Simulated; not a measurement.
# Calculations on H₁₂CO₅

## 1. Relaxation

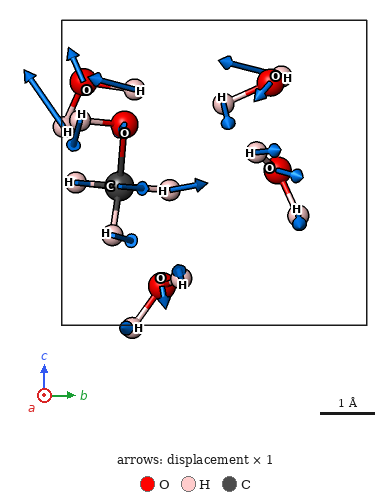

This is a relaxation of an amorphous cell of composition H₁₂CO₅. The starting structure is drawn; blue arrows show the displacements, at their true length.

A ball-and-stick model of the cell of the calculation, seen along the a axis.

The cell holds 4 H2O + 1 CH3OH. The run prepares the start of a later molecular dynamics calculation, from a guessed geometry.

Method: DFT LDA, scalar-relativistic, plane waves, PAW. Set-up: plane-wave cutoff 420 eV; k-point mesh 1 × 1 × 1; occupations fermi dirac; smearing width 0.05 eV; no spin polarisation; atoms relaxed in a fixed cell; force threshold 0.3 eV/Å; at most 15 steps.

Q: What did the optimiser do to the structure, and how much energy did it gain?

A: The largest moves, 1.54 Å, are those of H atoms. Largest moves by element: H 1.54 Å, C 0.96 Å, O 0.90 Å. The cell doesn't change. Near-neighbour distances that change, for instance: H–O 0.969 → 1.069 Å, H–O 0.970 → 1.024 Å, H–O 0.969 → 1.004 Å, C–H 1.097 → 1.129 Å. Bond angles that change, for instance: H–O–H 104.0° → 108.6°, H–O–H 104.0° → 107.3°, H–C–H 108.5° → 111.5°. The energy falls by 170 meV per atom in 14 geometry steps. Largest force component left free by the constraints: 0.88 eV/Å at the start, 0.22 eV/Å at the end.

Limits of the set-up: the periodic images lie only 5.7 Å apart, so the values are limited by the cell's size.

## 2. Dynamics

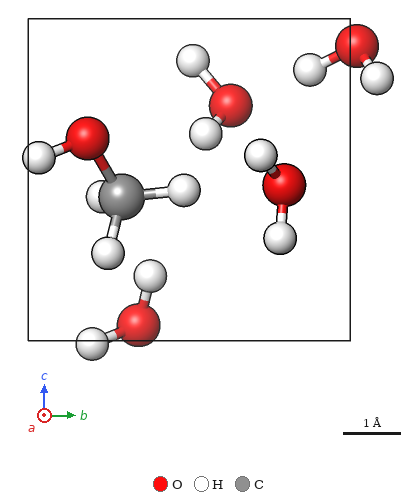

Starting frame of a dynamics run of a periodic cell with 4 H2O + 1 CH3OH at 0.924 g/cm³. A ball-and-stick model of the simulation cell, seen along the a axis.

Method: DFT LDA, scalar-relativistic, plane waves, PAW.

Input file:
```yaml
crystal:
  lattice:
    - [5.718479, 0.0, 0.0]
    - [0.0, 5.718479, 0.0]
    - [0.0, 0.0, 5.718479]
  atoms:
    - { symbol: O, position: [0.82772483, 0.79459446, 0.4835396] }
    - { symbol: H, position: [0.96257913, 0.72191227, 0.57569237] }
    - { symbol: H, position: [0.86652863, 0.78165137, 0.31853045] }
    - { symbol: O, position: [0.08475538, 0.34225146, 0.04857628] }
    - { symbol: H, position: [0.18560812, 0.19812692, -0.00970563] }
    - { symbol: H, position: [0.15101549, 0.37857307, 0.20103516] }
    - { symbol: O, position: [0.34430641, 0.02051107, 0.91556434] }
    - { symbol: H, position: [0.4741755, 0.08273542, 0.81506803] }
    - { symbol: H, position: [0.28129339, -0.12563719, 0.84149402] }
    - { symbol: O, position: [0.17006599, 0.6283822, 0.73042539] }
    - { symbol: H, position: [0.12840362, 0.51091751, 0.86984515] }
    - { symbol: H, position: [0.29444057, 0.55084096, 0.64295843] }
    - { symbol: C, position: [0.53699695, 0.28978737, 0.44703964] }
    - { symbol: O, position: [0.66219376, 0.18397327, 0.6284181] }
    - { symbol: H, position: [0.55066905, 0.48305091, 0.46725499] }
    - { symbol: H, position: [0.73680725, 0.03260839, 0.56858191] }
    - { symbol: H, position: [0.61190981, 0.24718436, 0.27194194] }
    - { symbol: H, position: [0.34878842, 0.23026337, 0.44749051] }
basis:
  ecutwfc: 420.0
kpoints:
  mp_grid: { grid: [1, 1, 1] }
hamiltonian:
  xc: lda
scf:
  occupations: { method: fermi_dirac, width: 0.05 }
  lower_state_search: "off"
md:
  timestep: 0.5
  n_steps: 300
  ensemble: nvt_langevin
  temperature: 400.0
  initial_velocities: maxwell_boltzmann
  seed: 462735
  friction: 0.02
```

Command:
```bash
dft run input.yaml --threads 1 --pin off --max-ram 3072MiB --backend cpu --events-out ev --progress --plain --runs-dir out
```

Predict how the run goes.

Answer. Over the second half the temperature averages 352 K (spread ±49 K). The potential energy in the second half lies on average 46.0 meV per atom above the first frame. Root-mean-square distances from the starting positions over the second half, with the common drift of all atoms taken out: H 0.42 Å, C 0.42 Å, O 0.33 Å. The heavy atoms stay within a fraction of a molecule's size of their starting places; so short a run doesn't tell a liquid from a solid.

Along the run (each row but the first and the last is the mean over the interval that it begins):

```tsv
time (fs)	potential energy (meV/atom)	T (K)
0.0	0.0	378
18.5	35.0	318
37.0	35.0	332
55.5	40.3	334
74.0	51.0	368
92.5	43.2	375
111.0	44.6	328
129.5	46.0	340
148.0	53.3	272
```

The paths of the atoms:

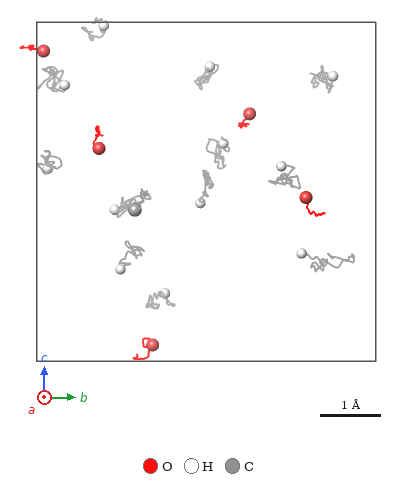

Limits of the set-up: the periodic images lie only 5.7 Å apart, so the values are limited by the cell's size.

## 3. Dynamics

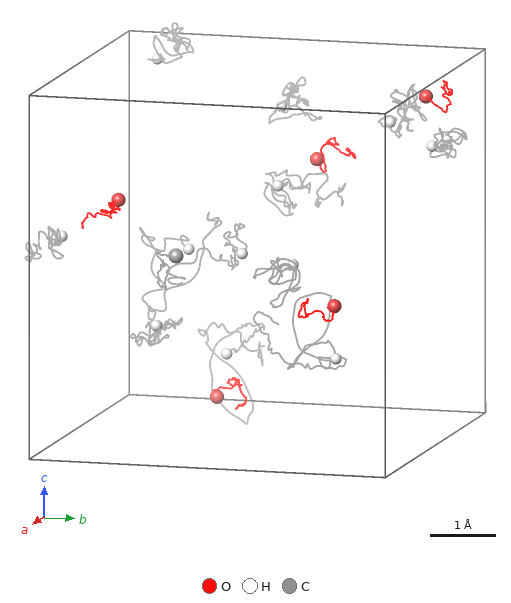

A Born-Oppenheimer molecular dynamics run of a periodic cell with 4 H2O + 1 CH3OH at 0.924 g/cm³, 300 fs long. It starts from the last geometry of an earlier run, with fresh velocities. Lines trace each atom's path, in the colour of its element; spheres stand at the starting positions. Seen slightly off an axis in the simulation cell.

All numbers below come from DFT LDA, scalar-relativistic, plane waves, PAW. Run with plane-wave cutoff 420 eV; k-point mesh 1 × 1 × 1; Fermi-Dirac smearing 0.05 eV; Langevin thermostat (NVT); set temperature 400 K; time step 0.75 fs; friction 0.01 per fs.

Question: What do the traces tell about the motion?

Answer: Root-mean-square distances from the starting positions over the second half, with the common drift of all atoms taken out: H 0.71 Å, O 0.58 Å, C 0.46 Å. The heavy atoms stay within a fraction of a molecule's size of their starting places; so short a run doesn't tell a liquid from a solid. Bond changes: one H–O contact opens and closes in turn; one H–O bond forms at about 262 fs.

Limits of the set-up: the periodic images lie only 5.7 Å apart, so the values are limited by the cell's size.

Wall times with 18 atoms in the input: LDA relaxation, 11 s; LDA dynamics run (2 runs), 1.8 to 2.5 min each. They ran on one thread of Arm Neoverse V2. This isn't a like-for-like benchmark. The hosts were shared, and the program was a development build.
